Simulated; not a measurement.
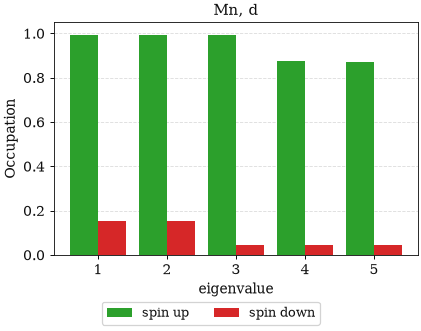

Eigenvalues of the local occupation matrix of the d shell (Löwdin-orthogonalised atomic projectors).

System: MnN, space group Fm-3m (No. 225), 4 atoms in the cell, a structure borrowed from another compound.

DFT with r2SCAN, PAW plane waves, Ueff = 4.3 eV on Mn d, spin-polarised, 7×7×5 k mesh.

### How many states of the shell are filled, counting eigenvalues over 0.6?

Counting eigenvalues over 0.6 as filled, Mn has 5 filled d states (d⁵), 5 up and 0 down, high spin; the eigenvalues sum to 5.2. The small eigenvalues come from mixing with neighbours' orbitals.

This magnetic state lies 20 meV an atom above the lowest one found. The structure was built from a prototype or by substitution, so it need not be a known phase. The cell is at 14 GPa in this functional.

Run time: the run behind this (4 atoms in its input) took 22 s of wall time on one thread (processor not recorded). The program was a development build.
